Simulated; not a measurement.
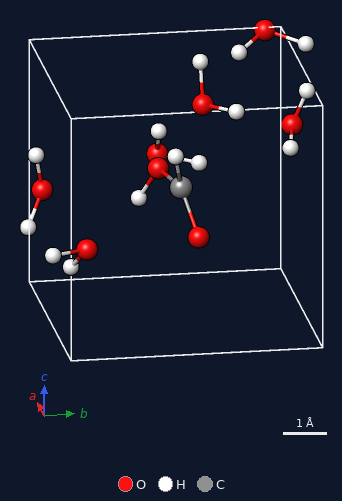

Starting frame of a dynamics run of a periodic cell with 6 H2O + 1 HCOOH at 1.17 g/cm³. It starts from the last geometry of an earlier run, with fresh velocities. The picture is a ball-and-stick view of the simulation cell, seen from a free direction.

Method: DFT PBE, scalar-relativistic, plane waves, PAW.

Input
```yaml
accuracy: low
crystal:
  lattice:
    - [6.024897, 0.0, 0.0]
    - [0.0, 6.024897, 0.0]
    - [0.0, 0.0, 6.024897]
  atoms:
    - { symbol: O, position: [0.46730801, 0.95313564, 0.76629827] }
    - { symbol: H, position: [0.5417447, 1.02402051, 0.87807813] }
    - { symbol: H, position: [0.56855061, 0.96372304, 0.6361862] }
    - { symbol: O, position: [0.87488027, 0.02730031, 0.41396755] }
    - { symbol: H, position: [0.99897689, 0.02361538, 0.51639827] }
    - { symbol: H, position: [0.90063299, -0.02437632, 0.25316006] }
    - { symbol: O, position: [0.98019529, 0.33612938, 0.83783741] }
    - { symbol: H, position: [1.1244094, 0.36546486, 0.88260919] }
    - { symbol: H, position: [0.92995612, 0.49391847, 0.80832686] }
    - { symbol: O, position: [0.41117386, 0.12863355, 0.31332145] }
    - { symbol: H, position: [0.51071898, 0.00975121, 0.26191883] }
    - { symbol: H, position: [0.28247803, 0.0425642, 0.28769927] }
    - { symbol: O, position: [0.30766471, 0.5716239, -0.07850871] }
    - { symbol: H, position: [0.38655541, 0.71794935, -0.14121986] }
    - { symbol: H, position: [0.38520901, 0.57419478, 0.07314206] }
    - { symbol: O, position: [-0.0398485, -0.07378461, 0.99705596] }
    - { symbol: H, position: [-0.06204524, 0.08580614, 0.93892269] }
    - { symbol: H, position: [0.03490731, -0.16398715, 0.88502587] }
    - { symbol: O, position: [0.63209666, 0.44768963, 0.55945177] }
    - { symbol: C, position: [0.7614, 0.56053078, 0.43230756] }
    - { symbol: O, position: [0.72202065, 0.62386072, 0.23484882] }
    - { symbol: H, position: [0.51949527, 0.352072, 0.47875613] }
    - { symbol: H, position: [0.93155431, 0.56674336, 0.50358034] }
basis:
  ecutwfc: 420.0
kpoints:
  mp_grid: { grid: [1, 1, 1] }
hamiltonian:
  xc: pbe
scf:
  occupations: { method: fermi_dirac, width: 0.02 }
  lower_state_search: "off"
md:
  timestep: 0.5
  n_steps: 400
  ensemble: nvt_langevin
  temperature: 1000.0
  initial_velocities: maxwell_boltzmann
  seed: 464409
  friction: 0.05
  masses: [{ species: H, mass: 2.014 }]
```

Run as
```bash
dft run input.yaml --threads 1 --pin off --max-ram 3072MiB --backend cpu --events-out ev --progress --plain --runs-dir out
```

Predict how the run goes.

Answer. The mean temperature in the second half is 981 K (standard deviation 153 K). The potential energy still changes at the end, so equilibrium isn't shown. The potential energy in the second half lies on average 8.4 meV per atom above the first frame. In the second half of the run the atoms are, in the root-mean-square, this far from where they began (common drift taken out): H 1.04 Å, O 0.58 Å, C 0.48 Å. The heavy atoms stay within a fraction of a molecule's size of their starting places, while the hydrogen atoms travel further, as molecules turn; so short a run doesn't tell a liquid from a solid.

Along the run (each row but the first and the last is the mean over the interval that it begins):

| time (fs) | potential energy (meV/atom) | T (K) |
| --- | --- | --- |
| 0.0 | 0.0 | 957 |
| 25.0 | -5.2 | 1048 |
| 50.0 | -2.3 | 815 |
| 75.0 | -0.9 | 909 |
| 100.0 | -8.8 | 890 |
| 125.0 | -13.7 | 913 |
| 150.0 | 26.1 | 1021 |
| 175.0 | 29.6 | 1103 |
| 200.0 | 18.3 | 925 |

The paths of the atoms:

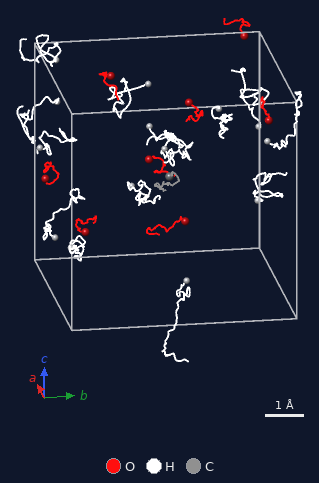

Limits of the set-up: the program's low-accuracy preset was used; masses were changed (H 2.014 u), which shifts the vibrations; the periodic images lie only 6.0 Å apart, so the values are limited by the cell's size.

Time and hardware: the PBE dynamics run behind this (23 atoms in its input) needed 9.1 min on one thread of Arm Neoverse V1, with a peak memory of 0.33 GiB. The host was shared with other jobs. The program was a development build.
